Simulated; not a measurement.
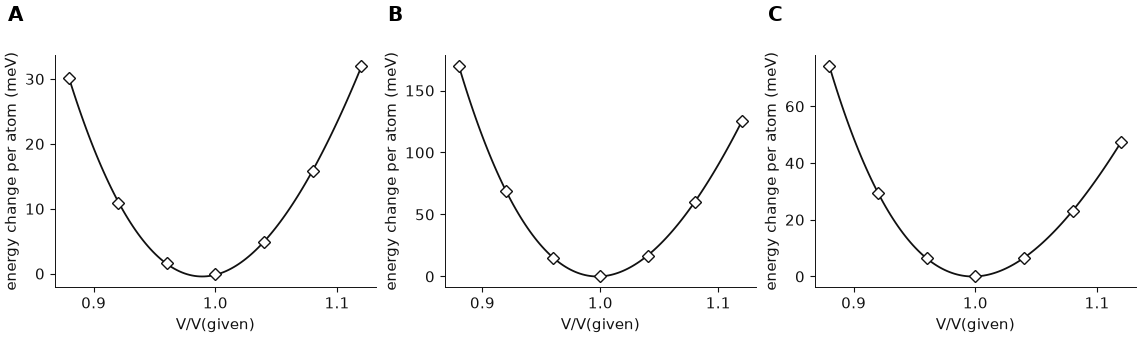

Each panel shows the energy change per atom against V/V(given) for one of these solids: Nb, P6_3/mmc (No. 194), 17.7 Å³/atom; Ti, Fd-3m (No. 227), 19.3 Å³/atom; Zn, P6/mmm (No. 191), 13.9 Å³/atom.

Computed with an electronic-structure code: plane-wave DFT, scalar-relativistic PAW made under PBE with cores redone for the functional, no dispersion; the given relaxed cell is scaled uniformly, energy at zero smearing counts from the unscaled cell, pressure at the given Fermi-Dirac smearing is positive in compression. Level: LDA, no spin polarisation.

Question: Which panel belongs to which solid?

Answer: A is Ti (energy change per atom from 0.00 meV to 32.00 meV, V0 19.05 Å³/atom, B0 36.5 GPa); B is Nb (energy change per atom from 0 meV to 170 meV, V0 17.62 Å³/atom, B0 182 GPa); C is Zn (energy change per atom from 0.00 meV to 74.22 meV, V0 13.84 Å³/atom, B0 94.1 GPa).

Run times: 21 timed runs behind this (inputs of 2 to 3 atoms) took 0.99 to 3.8 s of wall time each (median 1.5 s), on 2 threads of Arm Neoverse V1 (where recorded). Some hosts were shared, so the times are rough. The program was a development build.
